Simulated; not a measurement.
System: a slab cut from EuSi₂ (slab content Eu₄Si₈), space group I4_1/amd (No. 141) (cell built by us, not taken from a database).

Starting cell:
```xyz
6
Lattice="-2.1265 2.1265 6.8436 2.1265 -2.1265 6.8436 2.1265 2.1265 -6.8436" Properties=species:S:1:pos:R:3 pbc="T T T"
Eu    0.0000    0.0000    0.0000
Eu    0.0000    2.1265    3.4218
Si    0.0000    0.0000    5.6862
Si    2.1265    0.0000    2.2644
Si    2.1265    0.0000    4.5792
Si    0.0000    0.0000    8.0010
```

Input of one of the runs behind the figure:
```
crystal:
  lattice:
    - [4.2530273022, 0.0, 0.0]
    - [0.0, 4.2530273022, 0.0]
    - [0.0, 0.0, 27.5801539326]
  atoms:
    - { symbol: Si, position: [0.0, 0.5, 0.2719346679] }
    - { symbol: Eu, position: [0.5, 0.0, 0.3138989143], spin: 7.31 }
    - { symbol: Si, position: [0.0, 0.5, 0.3558631608] }
    - { symbol: Si, position: [0.0, 0.0, 0.3960020583] }
    - { symbol: Eu, position: [0.5, 0.5, 0.4379663048], spin: 7.31 }
    - { symbol: Si, position: [0.0, 0.0, 0.4799305512] }
    - { symbol: Si, position: [0.5, 0.0, 0.5200694488] }
    - { symbol: Eu, position: [0.0, 0.5, 0.5620336952], spin: 7.31 }
    - { symbol: Si, position: [0.5, 0.0, 0.6039979417] }
    - { symbol: Si, position: [0.5, 0.5, 0.6441368392] }
    - { symbol: Eu, position: [0.0, 0.0, 0.6861010857], spin: 7.31 }
    - { symbol: Si, position: [0.5, 0.5, 0.7280653321] }
basis:
  ecutwfc: 420
kpoints:
  mp_grid: { grid: [8, 8, 1] }
hamiltonian:
  xc: pbe
scf:
  occupations: { method: gaussian, width: 0.1 }
  lower_state_search: "off"
output:
  forces: true
  eigenvalues: true
  populations: true
  write_density: true
  write_potential: true
  elf: true
  volumetric_format: npy
magnetization:
  spin_polarized: true
relax:
  adjacent_minimum: "off"
  f_tol: 0.02
  max_steps: 60
efield:
  axis: 3
  dipole_correction: true
  ramp_width: 0.04
checkpoint:
  read: start.run
  write: ck
  compress: false
  write_wavefunctions: false
  write_every: 100000
```

Command:
```bash
dft run input.yaml --threads 4 --pin off --max-ram 10240MiB --backend cpu --events-out ev --progress --plain --runs-dir out
```

Computed with an electronic-structure code: spacing and rumpling of the atomic planes of a slab cut from the relaxed bulk cell along the Miller plane (conventional indices), bottom to top, after all atoms relax, plane waves with PAW datasets, Γ-centred k mesh. Level: PBE, collinear spin.

```csv
setting,value
space group in which the indices count,141
Miller index h,0
Miller index k,0
Miller index l,1
top plane,Si
bottom plane,Si
planes,12
surface cell,"(1, 1)"
slab thickness as cut,12.58 Å
vacuum,15 Å
surface area,18.09 Å²
surface a,4.253 Å
surface b,4.253 Å
surface angle,90 °
slab atoms,12
wave cutoff,420 eV
k mesh,8×8×1
occupations,Gaussian
smearing width,0.1 eV
boundary,dipole corrected
magnetic start,parallel
```

Predict the spacing change of each pair of planes. The cases: 1–2; 2–3; 3–4; 4–5; 5–6; 6–7; 7–8; 8–9; 9–10; 10–11; 11–12.

The least value, −0.135 Å, is that of 1–2 and 11–12, and the largest, 0.106 Å, that of 2–3 and 10–11. In rising order: 1–2 (−0.135), 11–12 (−0.135), 5–6 (−0.016), 7–8 (−0.016), 6–7 (0.024), 4–5 (0.036), 8–9 (0.036), 3–4 (0.045), 9–10 (0.045), 2–3 (0.106), 10–11 (0.106), in Å. The spacing to next, in Å, is 1.023 for 1–2, 1.264 for 2–3, 1.152 for 3–4, 1.193 for 4–5, 1.142 for 5–6, 1.131 for 6–7, 1.142 for 7–8, 1.193 for 8–9, 1.152 for 9–10, 1.264 for 10–11 and 1.023 for 11–12. The content of the two planes is Si and Eu for 1–2, Eu and Si for 2–3, Si and Si for 3–4, Si and Eu for 4–5, Eu and Si for 5–6, Si and Si for 6–7, Si and Eu for 7–8, Eu and Si for 8–9, Si and Si for 9–10, Si and Eu for 10–11 and Eu and Si for 11–12.

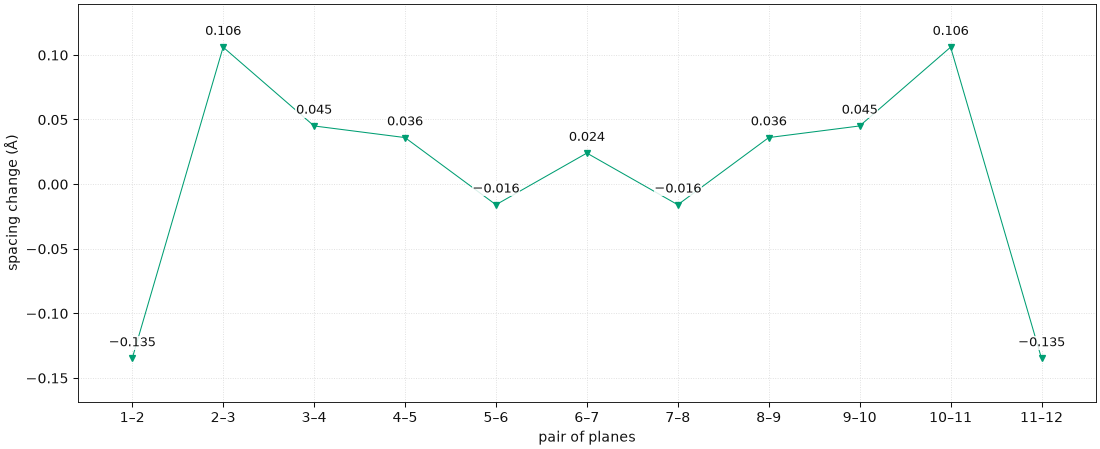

Limits of the calculation: f shell without a Hubbard U; k mesh lowers the symmetry in the bulk run; no spin-orbit coupling, which matters for these elements; starting moments cut to what the open shells hold; state may not be the lowest; xc potential rough in thin density.

Wall times: PBE single point (2 runs, 6 to 12 atoms), 35 s to 3.1 min each; PBE cell relaxation (6 atoms), 5.4 min; PBE relaxation (12 atoms), 8.2 min. They ran on 4 threads of Arm Neoverse V1. Each time covers all that its run computed. The hosts were shared, and the program was a development build.
